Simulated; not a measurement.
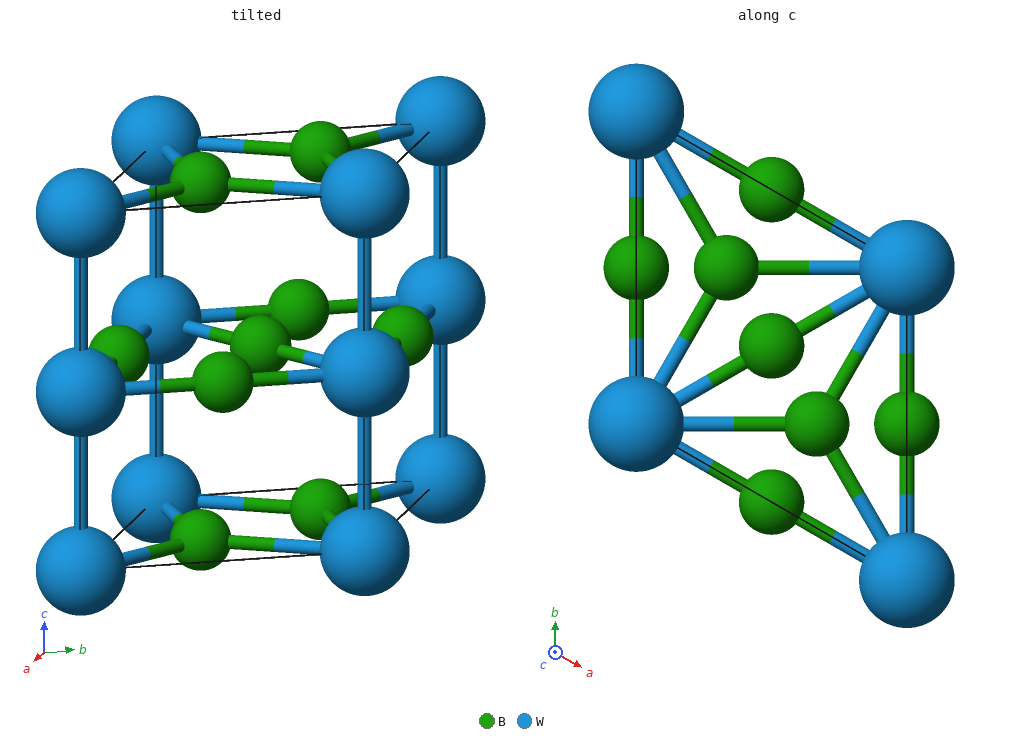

Ball-and-stick representation of a periodic structure, projected slightly off an axis and along the c axis. The wireframe shows the conventional unit cell. Cell: a = 4.19 Å, b = 4.19 Å, c = 5.27 Å, α = 90.00°, β = 90.00°, γ = 120.00°.

Source of the structure: a random cell made by a generator, so it need not be a real form of the compound. Earlier steps of the study may have refined or changed the cell and positions. The program was used for an electronic-structure calculation on it.

Give a description of the structure.

Answer. The formula is B₅W₂. It belongs to space group P6/mmm (No. 191) and has a primitive hexagonal lattice. Content of the cell: 5 B, 2 W (Z = 1). Each W is bonded to six B and two W (about 2.1 to 2.4 Å to B, 2.6 Å to W). B takes two kinds of site: 3g with two W in a linear arrangement at about 2.1 Å; 2c with three W in a trigonal planar arrangement at about 2.4 Å. The bonds build a three-dimensional framework.

The calculation: unnamed code, DFT PBE, scalar-relativistic, plane waves, PAW, with plane waves to 420 eV, a 12×12×8 mesh of k-points, Gaussian smearing of 0.1 eV, no spin polarisation.

Predict the gap.

Answer. No gap: in this calculation bands cross the Fermi level.

What net charge does each kind of atom have (Bader)?

Answer. B -0.18 e; W +0.34 to +0.55 e.

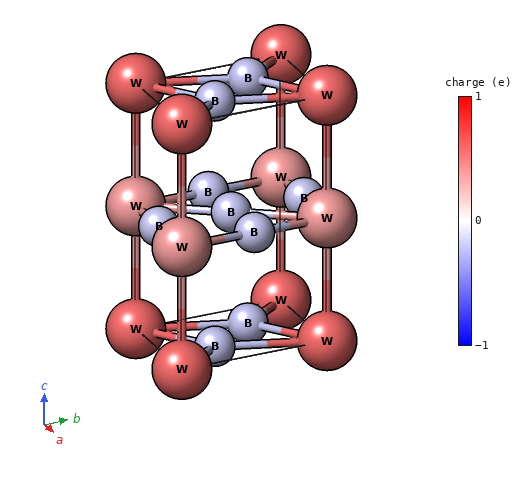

The atoms coloured by those charges. The run's cell of 7 atoms is drawn.

Is the structure in equilibrium?

Answer. Yes. All forces vanish to within 0.01 eV/Å. The pressure is 0.0 GPa, close to zero.

Cost: a run of the PBE single point behind this (7 atoms in its input) took 98 s (wall time) on one thread of Intel Xeon 6975P-C (Granite Rapids), with a peak memory of 0.62 GiB. Launch command: `dft run input.yaml --threads 1 --pin off --max-ram 2560MiB --backend cpu --events-out ev --progress --plain --runs-dir out`. The host was shared with other jobs. The program was a development build.
